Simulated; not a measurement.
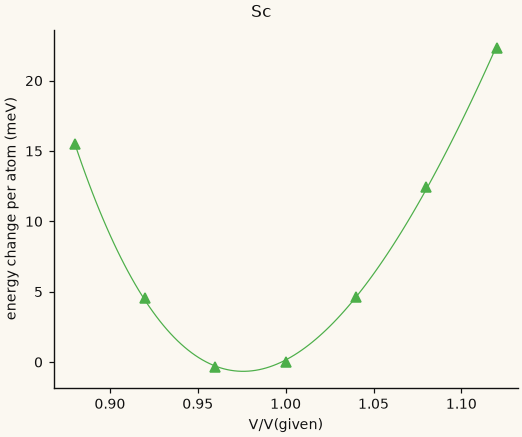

The picture above shows the energy change per atom against V/V(given) for Sc, space group Fd-3m (No. 227).

Starting cell:
```
CELL_PARAMETERS angstrom
0.00000 3.14982 3.14982
3.14982 0.00000 3.14982
3.14982 3.14982 0.00000
ATOMIC_POSITIONS crystal
Sc 0.12500 0.12500 0.12500
Sc 0.87500 0.87500 0.87500
```

Calculation: plane-wave DFT, scalar-relativistic PAW made under PBE with cores redone for the functional, no dispersion; the given relaxed cell is scaled uniformly, energy at zero smearing counts from the unscaled cell, pressure at the given Fermi-Dirac smearing is positive in compression. Level: PBEsol, no spin polarisation.

- wave cutoff: 420 eV
- smearing width: 0.1 eV
- k mesh: 10×10×10

V(given) is 31.25 Å³/atom.

From this curve and the settings, what does the calculation give for the pressure at the same points?

The pressure falls from 1.77 GPa at V/V(given) 0.88 to −0.99 GPa at 1.12, and changes sign near 1.00.

```
V/V(given)  pressure (GPa)
      0.88            1.77
      0.92            1.12
      0.96            0.50
      1.00           -0.01
      1.04           -0.43
      1.08           -0.75
      1.12           -0.99
```

Time and hardware: 7 timed runs behind this (PBEsol equation of state; inputs of 2 atoms) took 1.2 to 2 s of wall time each (median 1.4 s), on 2 threads (processor not recorded). The program was a development build.
